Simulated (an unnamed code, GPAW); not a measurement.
# Photoemission of H-terminated Si(111) with 1 oxygen atom in back bonds of a 2×2 cell

What would XPS and angle-resolved spectra of H-terminated Si(111) with 1 oxygen atom in back bonds of a 2×2 cell look like?

Program: the unnamed code and GPAW 26.7.0. Level of theory: DFT, PBE, plane-wave PAW, default files, scalar-relativistic, in the first sound run; inputs show where later runs differ. Results are calculated unless marked as measured.

### 1. The starting structure

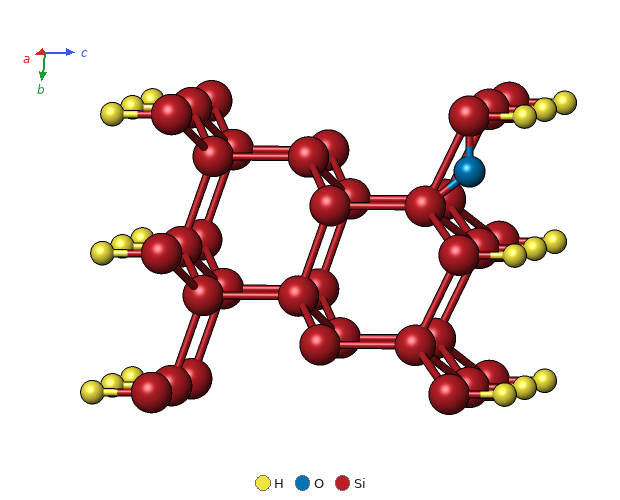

Start, viewed from the side, with the c axis across the page; hydrogen yellow, oxygen blue, silicon red. Some periodic images of atoms are drawn too.

The cell holds 33 atoms: 8 H, 1 O and 24 Si. Cell: a = 7.679 Å, b = 7.679 Å, c = 24.184 Å, α = 90.0°, β = 90.0°, γ = 60.0°. It derives from Si. How the cell was made: terminated face; group: H; share of top atoms: 1; rest: H; oxygen in back bonds: 1; lower face: H. Regions: ad, 5 atoms (4 H and 1 O); L1, 4 atoms (4 Si); L2, 4 atoms (4 Si); L3, 4 atoms (4 Si); mid, 4 atoms (4 Si); rest, 12 atoms (8 Si and 4 H). Vacuum lies along c.

### 2. Relaxing the atoms

Levels and vacuum steps follow bond lengths, so the atoms are relaxed first. 12 atoms are held to stand for the bulk. A dipole correction cancels the field between unlike faces.

input.yaml

```yaml
crystal:
  lattice:
    - [7.6791796437, 0.0, 0.0]
    - [3.8395898218, 6.6503646517, 0.0]
    - [0.0, 0.0, 24.1837769138]
  atoms:
    - { symbol: H, position: [0.0, 0.0, 0.710549761] }
    - { symbol: H, position: [0.5, 0.0, 0.710549761] }
    - { symbol: H, position: [0.0, 0.5, 0.710549761] }
    - { symbol: H, position: [0.5, 0.5, 0.710549761] }
    - { symbol: O, position: [0.897870705, 0.20425859, 0.654236122] }
    - { symbol: Si, position: [0.0, 0.0, 0.653900215] }
    - { symbol: Si, position: [0.5, 0.0, 0.653900215] }
    - { symbol: Si, position: [0.0, 0.5, 0.653900215] }
    - { symbol: Si, position: [0.5, 0.5, 0.653900215] }
    - { symbol: Si, position: [0.833333333, 0.333333333, 0.609086991] }
    - { symbol: Si, position: [0.333333333, 0.333333333, 0.609086991] }
    - { symbol: Si, position: [0.833333333, 0.833333333, 0.609086991] }
    - { symbol: Si, position: [0.333333333, 0.833333333, 0.609086991] }
    - { symbol: Si, position: [0.833333333, 0.333333333, 0.511862353] }
    - { symbol: Si, position: [0.333333333, 0.333333333, 0.511862353] }
    - { symbol: Si, position: [0.833333333, 0.833333333, 0.511862353] }
    - { symbol: Si, position: [0.333333333, 0.833333333, 0.511862353] }
    - { symbol: Si, position: [0.166666667, 0.166666667, 0.47945414] }
    - { symbol: Si, position: [0.666666667, 0.166666667, 0.47945414] }
    - { symbol: Si, position: [0.166666667, 0.666666667, 0.47945414] }
    - { symbol: Si, position: [0.666666667, 0.666666667, 0.47945414] }
    - { symbol: Si, position: [0.166666667, 0.166666667, 0.382229501] }
    - { symbol: Si, position: [0.666666667, 0.166666667, 0.382229501] }
    - { symbol: Si, position: [0.166666667, 0.666666667, 0.382229501] }
    - { symbol: Si, position: [0.666666667, 0.666666667, 0.382229501] }
    - { symbol: Si, position: [0.0, 0.0, 0.349821288] }
    - { symbol: Si, position: [0.5, 0.0, 0.349821288] }
    - { symbol: Si, position: [0.0, 0.5, 0.349821288] }
    - { symbol: Si, position: [0.5, 0.5, 0.349821288] }
    - { symbol: H, position: [0.0, 0.0, 0.289450239] }
    - { symbol: H, position: [0.5, 0.0, 0.289450239] }
    - { symbol: H, position: [0.0, 0.5, 0.289450239] }
    - { symbol: H, position: [0.5, 0.5, 0.289450239] }
kpoints:
  mp_grid: { grid: [3, 3, 1] }
scf:
  occupations: { method: fermi_dirac, width: 0.02 }
  n_extra_bands: 23
hamiltonian:
  xc: pbe
  pseudopotentials: { kind: paw }
output:
  forces: true
  write_potential: true
  volumetric_format: []
efield:
  axis: 3
  dipole_correction: true
relax:
  f_tol: 0.03
  max_steps: 70
  constraints: [{ sites: [21, 22, 23, 24, 25, 26, 27, 28, 29, 30, 31, 32] }]
```

Launch:

```
$ dft run input.yaml --threads 8 --pin off --max-ram 24576MiB --backend cpu --events-out ev --progress --plain --runs-dir out
```

Numbers of over 12 decimals in the logs are rounded to 6 here.

The log of the run:

```text
scf.n_extra_bands = 23 over 55 filled bands (N_el = 110.0): the run solves 78 bands
Engine: dft, aarch64-unknown-linux-gnu
Pseudopotentials: kind: paw
Pseudopotential: H, paw, valence charge 1, recommended cutoff 420 eV (normal), H.paw
Pseudopotential: O, paw, valence charge 6, recommended cutoff 420 eV (normal), O.paw
Pseudopotential: Si, paw, valence charge 4, recommended cutoff 420 eV (normal), Si.paw
Functional definition: PBE
  parameter kappa = 0.804
  parameter beta = 0.066725
  exchange = pbe_x(kappa = kappa, mu = beta*pi^2/3)
  correlation = pbe_c(beta = beta)
Crystal: 33 atoms, lattice volume = 1235.050 Å³
Basis set: ecut = 420 eV, 24063 PW (Γ), exchange–correlation on 108×108×324 points (8 copies of the dense FFT grid, shifted against one another)
Bands: 78, of which v1, the nominal top of the filled ones, is band 55 counted from 1 (54 counted from 0)
Symmetry: 2 space group operations
Space group: Cm (ITA 8), of the structure as read, at distance tolerance 1.1e-4 Å
k-points: 4 of 9 (time reversal used)
Non-local potential: H, projectors of the file, l = 0: 2, l = 1: 1
Non-local potential: O, projectors of the file, l = 0: 2, l = 1: 2, l = 2: 1
Non-local potential: Si, projectors of the file, l = 0: 2, l = 1: 2, l = 2: 2
PAW form: soft (Blöchl's): semilocal exchange-correlation on the pseudo side does not see the compensation charge
PAW one-centre angular grid: H, 110 points (default); XC on 64 Gauss nodes
PAW one-centre angular grid: O, 110 points (default); XC on 64 Gauss nodes
PAW one-centre angular grid: Si, 110 points (default); XC on 64 Gauss nodes
Initial density: superposition of atomic densities (neutral atoms: chi_scale 0, normalization atom), corrected by the library's trained network
Initial wavefunctions: pseudopotential atomic-orbital guess
Functional: x = pbe(κ = 0.804, μ = 0.219515), c = pbe(β = 0.066725)
SCF iter   1: F=—  HF=-15945.689104 eV  |F-HF|=—  |Δ(HF+E_count)|=         —  Δρ=2.58e-3  dr2=7.56e-1  ethr=1.77e-3  p=0.063 e·Å  D=9.29e-3 V/Å  ΔV_dip=-0.22 eV  dr2_dipole=7.44e-2  V_vac-E_F(+/−)=3.38/3.60 eV  ⟨swp⟩=9.0  Hψ=1818  notcnv=0  defer=19
efield: sawtooth ramp at fractional position 0.9500 (placed from the atoms, in the widest stretch of the axis that holds none; the zero of the levels goes with the place), width 0.1000; the density the first Hamiltonian is built on has a dipole p = 0.063 e·Å; the dipole correction subtracts the counter field D = 9.29e-3 V/Å, which shifts the + side's vacuum level by -0.22 eV against the − side's; the planar-averaged density in the ramp window peaks in size at 3.1e-5 e/Å³
preconditioner: auto → Resta (q_TF=auto, 1.823 Å⁻¹)  ε∞=2.9  [insulator: Δε(μ)=0.769 eV  Ē_g=7.990 eV  σ=0.020 eV  W_gap=1.00  n_scr=134 (ndim 8)  ℏωp=11.0 eV  f_vac=0.507  D(μ)=0.00/eV (n_scr^D=0)  ε∞_Penn≈2.9  vacuum switching on, ρ_ref=4.6e-3 e/Å³]
SCF iter   2: F=—  HF=-15945.605710 eV  |F-HF|=—  |Δ(HF+E_count)|=   8.34e-2  Δρ=1.80e-3  dr2=2.08e-1  ethr=6.87e-4  p=-0.102 e·Å  D=-1.50e-2 V/Å  ΔV_dip=0.36 eV  dr2_dipole=7.07e-2  V_vac-E_F(+/−)=3.90/3.54 eV  ⟨swp⟩=3.2  Hψ=465  notcnv=0  defer=60
SCF iter   3: F=—  HF=-15945.580108 eV  |F-HF|=—  |Δ(HF+E_count)|=   2.56e-2  Δρ=7.74e-4  dr2=1.92e-2  ethr=1.89e-4  p=0.011 e·Å  D=1.68e-3 V/Å  ΔV_dip=-0.04 eV  dr2_dipole=4.86e-3  V_vac-E_F(+/−)=3.68/3.72 eV  ⟨swp⟩=3.2  Hψ=396  notcnv=0  defer=60
SCF iter   4: F=—  HF=-15945.579672 eV  |F-HF|=—  |Δ(HF+E_count)|=   4.36e-4  Δρ=4.28e-4  dr2=4.21e-3  ethr=1.74e-5  p=-0.018 e·Å  D=-2.66e-3 V/Å  ΔV_dip=0.06 eV  dr2_dipole=3.79e-4  V_vac-E_F(+/−)=3.72/3.65 eV  ⟨swp⟩=2.0  Hψ=388  notcnv=0  defer=60
SCF iter   5: F=—  HF=-15945.580162 eV  |F-HF|=—  |Δ(HF+E_count)|=   4.90e-4  Δρ=1.20e-4  dr2=2.30e-4  ethr=3.82e-6  p=-0.009 e·Å  D=-1.38e-3 V/Å  ΔV_dip=0.03 eV  dr2_dipole=1.31e-7  V_vac-E_F(+/−)=3.72/3.69 eV  ⟨swp⟩=2.2  Hψ=405  notcnv=0  defer=60
SCF iter   6: F=—  HF=-15945.580249 eV  |F-HF|=—  |Δ(HF+E_count)|=   8.78e-5  Δρ=4.82e-5  dr2=3.62e-5  ethr=2.09e-7  p=-0.009 e·Å  D=-1.33e-3 V/Å  ΔV_dip=0.03 eV  dr2_dipole=6.01e-7  V_vac-E_F(+/−)=3.72/3.69 eV  ⟨swp⟩=2.0  Hψ=471  notcnv=0  defer=60
SCF iter   7: F=-15945.580269 eV  HF=-15945.580268 eV  |F-HF|=1.15e-6  |Δ(HF+E_count)|=   1.89e-5  Δρ=1.62e-5  dr2=3.71e-6  ethr=2.05e-8  p=-0.009 e·Å  D=-1.30e-3 V/Å  ΔV_dip=0.03 eV  dr2_dipole=4.63e-9  V_vac-E_F(+/−)=3.72/3.69 eV  ⟨swp⟩=12.0  Hψ=2867  notcnv=0
SCF 1 converged in 7 iterations: F = -15945.580269 eV  dr2 = 3.71e-6
  greatest PAW one-centre occupation: 0.915 electrons in one spin orbital (limit 2), on the O atom at site 4 (counted from 0), in its partial waves of l = 0
relax step   1: F+E_penalty+E_count = -15945.58026944 eV  Δ(F+E_penalty+E_count) = +0.000e0 eV  max|allowed force component| = 2.181e1 eV/Å  Δτ_max = 0.0000 Å  (7 SCF iters, dr2 threshold 2.25e-5 eV, accepted)
Initial density: handed on by an earlier stage of this run
Initial wavefunctions: those handed on with the density
iter 1 solved again at ethr=6.40e-4 eV; its pass at ethr=3.10e-3 eV (dr2=7.04e-1 eV) is discarded
SCF iter   1: F=—  HF=-15951.130409 eV  |F-HF|=—  |Δ(HF+E_count)|=         —  Δρ=9.75e-3  dr2=7.52e-1  ethr=6.40e-4  p=-0.009 e·Å  D=-1.30e-3 V/Å  ΔV_dip=0.03 eV  dr2_dipole=2.00e-3  V_vac-E_F(+/−)=3.90/3.87 eV  ⟨swp⟩=1.0  Hψ=1382  notcnv=0  defer=40
efield: sawtooth ramp at fractional position 0.9500 (handed on by an earlier solve), width 0.1000; the density the first Hamiltonian is built on has a dipole p = -0.009 e·Å; the dipole correction subtracts the counter field D = -1.30e-3 V/Å, which shifts the + side's vacuum level by +0.03 eV against the − side's; the planar-averaged density in the ramp window peaks in size at 2.6e-6 e/Å³
preconditioner: auto → Resta (q_TF=auto, 1.823 Å⁻¹)  ε∞=2.9  [insulator: Δε(μ)=0.845 eV  Ē_g=7.938 eV  σ=0.020 eV  W_gap=1.00  n_scr=134 (ndim 8)  ℏωp=11.0 eV  f_vac=0.510  D(μ)=0.00/eV (n_scr^D=0)  ε∞_Penn≈2.9  vacuum switching on, ρ_ref=4.6e-3 e/Å³]
SCF iter   2: F=—  HF=-15950.968999 eV  |F-HF|=—  |Δ(HF+E_count)|=   1.61e-1  Δρ=3.81e-3  dr2=1.37e-1  ethr=6.40e-4  p=0.015 e·Å  D=2.16e-3 V/Å  ΔV_dip=-0.05 eV  dr2_dipole=1.02e-2  V_vac-E_F(+/−)=3.93/3.98 eV  ⟨swp⟩=3.0  Hψ=515  notcnv=0  defer=40
SCF iter   3: F=—  HF=-15950.948566 eV  |F-HF|=—  |Δ(HF+E_count)|=   2.04e-2  Δρ=1.90e-3  dr2=4.32e-2  ethr=1.25e-4  p=-0.057 e·Å  D=-8.40e-3 V/Å  ΔV_dip=0.20 eV  dr2_dipole=4.93e-3  V_vac-E_F(+/−)=4.08/3.87 eV  ⟨swp⟩=2.5  Hψ=609  notcnv=0  defer=60
[...]
SCF iter   4: F=—  HF=-15953.202047 eV  |F-HF|=—  |Δ(HF+E_count)|=   8.16e-7  Δρ=6.32e-6  dr2=1.58e-6  ethr=6.09e-9  p=-0.080 e·Å  D=-1.17e-2 V/Å  ΔV_dip=0.28 eV  dr2_dipole=6.04e-7  V_vac-E_F(+/−)=4.45/4.17 eV  ⟨swp⟩=2.0  Hψ=469  notcnv=0  defer=63
SCF iter   5: F=—  HF=-15953.202047 eV  |F-HF|=—  |Δ(HF+E_count)|=   1.91e-7  Δρ=3.21e-6  dr2=1.23e-7  ethr=1.44e-9  p=-0.080 e·Å  D=-1.18e-2 V/Å  ΔV_dip=0.28 eV  dr2_dipole=1.91e-9  V_vac-E_F(+/−)=4.45/4.17 eV  ⟨swp⟩=2.0  Hψ=306  notcnv=0  defer=63
SCF iter   6: F=-15953.202047 eV  HF=-15953.202047 eV  |F-HF|=1.38e-8  |Δ(HF+E_count)|=   6.36e-9  Δρ=1.18e-6  dr2=2.24e-8  ethr=9.09e-11  p=-0.080 e·Å  D=-1.17e-2 V/Å  ΔV_dip=0.28 eV  dr2_dipole=3.98e-9  V_vac-E_F(+/−)=4.45/4.17 eV  ⟨swp⟩=10.0  Hψ=2198  notcnv=0
SCF 10 converged in 6 iterations: F = -15953.202047 eV  dr2 = 2.24e-8
relax step  10: F+E_penalty+E_count = -15953.20204706 eV  Δ(F+E_penalty+E_count) = -1.854e-4 eV  max|allowed force component| = 5.934e-3 eV/Å  Δτ_max = 0.0080 Å  (6 SCF iters, accepted)
NSCF: frozen V_eff on 4 k-points
the band table was solved once a step of the walk had ended and its energy, with any forces and stress, was formed, with the checks that follow a solve (2122 applications of the Hamiltonian). They found nothing against the state; the energy, forces and stress were not computed again (output.eigenvalues in the input reference)
WARN: The output density's exchange-correlation potential varies sharply where the density is thin. Do not read a vacuum level from v_tot or v_xc, or from such a field of the output density. On a cell that repeats whose density bears no net charge and no dipole along the vacuum's axis use v_es (v_loc + v_h of the components); under efield.dipole_correction with no amplitude use v_es + v_field, which holds any externa [...]
SCF converged after 6 iterations
Free energy (F): -15953.202047 eV
Harris-Foulkes:  -15953.202047 eV  (|F-HF|=1.38e-8)
Internal energy: -15953.202047 eV  (E = F + TS)
E sigma→0 (E₀):  -15953.202047 eV
Fermi energy:    0.115419 eV
Dipole field:    D = -0.011782 V/Å  (p = -0.080413 e·Å, saw-weighted, corrected)
Work function:   Φ+ = 4.4527 eV   Φ− = 4.1678 eV
Levels:          The Fermi level and band energies are counted from a zero that moves with the ramp; work functions are not
--- Per-component energies (eV) ---
  E_band       = -616.990699
  E_kinetic    = 1259.598148
  E_local      = -29782.269477  (includes V_loc(G=0)·N_el)
  E_nonlocal   = 685.400568
  E_hartree    = 14315.209128
  E_xc         = -1469.813145
  E_vxc        = -1307.776177  (∫ρ·V_xc dr)
  E_paw        = -12471.344056  (= ΣΔE_a)
  E_vpaw       = -102.539093  (= ΣTr[D̂ρ^β])
  E_aug_tail   = -0.007292  (compensation charges beyond the density's cutoff)
  E_efield     = 0.000474  (sawtooth field / dipole correction)
  E_vefield    = 0.186058  (∫n·V_field dr)
  E_ewald      = 11510.023605
  E_smearing   = -0.000000  (= −TS)
  E_closure    = -0.000000  (closes the sum)
  Σ components = -15953.202047   (vs F -15953.202047, Δ=0.00e0)
--- Forces (eV/Å), atoms counted from 1 ---
  atom   1  H     -0.00000000     0.00101890     0.00066139
  atom   2  H     -0.00000000     0.00041636     0.00005082
  atom   3  H     -0.00062447     0.00097095     0.00077451
  atom   4  H      0.00062447     0.00097095     0.00077451
  atom   5  O     -0.00000000     0.00593418    -0.00232105
  atom   6  Si     0.00000000    -0.00474550     0.00007932
  atom   7  Si     0.00000000    -0.00132743    -0.00011739
  atom   8  Si    -0.00032846    -0.00123492    -0.00076954
  atom   9  Si     0.00032846    -0.00123492    -0.00076954
  atom  10  Si     0.00000000    -0.00256575     0.00523450
  atom  11  Si    -0.00000000     0.00034659    -0.00095622
  atom  12  Si    -0.00067808    -0.00003719     0.00093397
  atom  13  Si     0.00067808    -0.00003719     0.00093397
  atom  14  Si    -0.00000000     0.00117245     0.00011020
  atom  15  Si    -0.00000000     0.00036439    -0.00154170
  atom  16  Si    -0.00048555    -0.00015867    -0.00076152
  atom  17  Si     0.00048555    -0.00015867    -0.00076152
  atom  18  Si    -0.00178097    -0.00039620     0.00047817
  atom  19  Si     0.00178097    -0.00039620     0.00047817
  atom  20  Si    -0.00000000     0.00059173     0.00024164
  atom  21  Si     0.00000000    -0.00039372    -0.00154765
  atom  22  Si    -0.04085729     0.07422689    -0.09076536
  atom  23  Si     0.04085729     0.07422689    -0.09076536
  atom  24  Si     0.00000000    -0.00352271    -0.14686277
  atom  25  Si     0.00000000    -0.14649264     0.02979890
  atom  26  Si     0.00000000    -0.00652661     0.84993396
  atom  27  Si    -0.00000000     0.02892762     0.93222716
  atom  28  Si    -0.00567472    -0.00683818     0.80958065
  atom  29  Si     0.00567472    -0.00683818     0.80958065
  atom  30  H     -0.00000000     0.00166102    -0.77607655
  atom  31  H      0.00000000    -0.02166320    -0.76646827
  atom  32  H      0.00622451     0.00688881    -0.78064566
  atom  33  H     -0.00622451     0.00688881    -0.78064566
  max |Σ_I F_I| component: 9.67e-5 eV/Å
--- Band table (eV) ---
  k-point 0: bands = [... 51 lower, -1.0676, -0.8975, -0.5157, -0.4435, 0.6718, 0.7759, 0.8153, 1.1603, ... 19 higher]
  k-point 1: bands = [... 51 lower, -1.5763, -1.4742, -0.9876, -0.5007, 0.8654, 1.1868, 1.6074, 1.6246, ... 19 higher]
  k-point 2: bands = [... 51 lower, -1.6356, -1.4880, -1.2522, -0.8933, 0.9365, 1.4679, 1.5706, 1.7005, ... 19 higher]
  k-point 3: bands = [... 51 lower, -1.6906, -1.6543, -1.5827, -1.1585, 1.5707, 2.0373, 2.1050, 2.2105, ... 19 higher]
--- Relaxed structure (10 steps of the walk, 10 accepted, 0 SCFs on fresh bases) ---
  F+E_penalty+E_count = -15953.20204706 eV   max|allowed force component| = 5.934e-3 eV/Å
  atoms:
    - { symbol: H, position: [0.080205, -0.160410, 0.709031] }
    - { symbol: H, position: [0.498917, 0.00216578, 0.704346] }
    - { symbol: H, position: [-0.00392205, 0.524466, 0.703890] }
    - { symbol: H, position: [0.479456, 0.524466, 0.703890] }
    - { symbol: O, position: [0.908167, 0.183666, 0.664604] }
    - { symbol: Si, position: [0.030122, -0.060243, 0.653478] }
    - { symbol: Si, position: [0.495799, 0.00840153, 0.642243] }
    - { symbol: Si, position: [-0.00377666, 0.518467, 0.641792] }
    - { symbol: Si, position: [0.485310, 0.518467, 0.641792] }
    - { symbol: Si, position: [0.818078, 0.363844, 0.616214] }
    - { symbol: Si, position: [0.329087, 0.341827, 0.610145] }
    - { symbol: Si, position: [0.826212, 0.843459, 0.607775] }
    - { symbol: Si, position: [0.330329, 0.843459, 0.607775] }
    - { symbol: Si, position: [0.837346, 0.325308, 0.516814] }
    - { symbol: Si, position: [0.332686, 0.334629, 0.512682] }
    - { symbol: Si, position: [0.832000, 0.834006, 0.511169] }
    - { symbol: Si, position: [0.333994, 0.834006, 0.511169] }
    - { symbol: Si, position: [0.166057, 0.167807, 0.479755] }
    - { symbol: Si, position: [0.666136, 0.167807, 0.479755] }
    - { symbol: Si, position: [0.166417, 0.667167, 0.479495] }
    - { symbol: Si, position: [0.670073, 0.659854, 0.480521] }
    - { symbol: Si, position: [0.166667, 0.166666667, 0.382229501] }
    - { symbol: Si, position: [0.666667, 0.166666667, 0.382229501] }
    - { symbol: Si, position: [0.166667, 0.666666667, 0.382229501] }
    - { symbol: Si, position: [0.666667, 0.666666667, 0.382229501] }
    - { symbol: Si, position: [0.0, 0.0, 0.349821288] }
    - { symbol: Si, position: [0.500000, 0, 0.349821288] }
    - { symbol: Si, position: [-5.551115123125783e-17, 0.500000, 0.349821288] }
    - { symbol: Si, position: [0.5, 0.500000, 0.349821288] }
    - { symbol: H, position: [0.0, 0.0, 0.289450239] }
    - { symbol: H, position: [0.500000, 0, 0.289450239] }
    - { symbol: H, position: [-5.551115123125783e-17, 0.500000, 0.289450239] }
    - { symbol: H, position: [0.5, 0.500000, 0.289450239] }
```

It took 46 s on 8 threads of Arm Neoverse V2, shared host; peak memory 2.1 GiB; 5.9 min of CPU time.

(Continued in part 2 of 4.)

[Logs are printed without paths, hosts, clocks, repeated set-up lines and the standing remarks that a program may print on its own settings, such as how far it seeks lower states.]

[Hosts, paths, dates, database ids (printed as entryN), source tags and the programs' standing remarks are cut or masked in the printed files.]

[Maps of the electrostatic potential energy from the unnamed code leave out the sawtooth potential of an applied field or a dipole correction, so their vacuum need not be flat; work functions include it.]
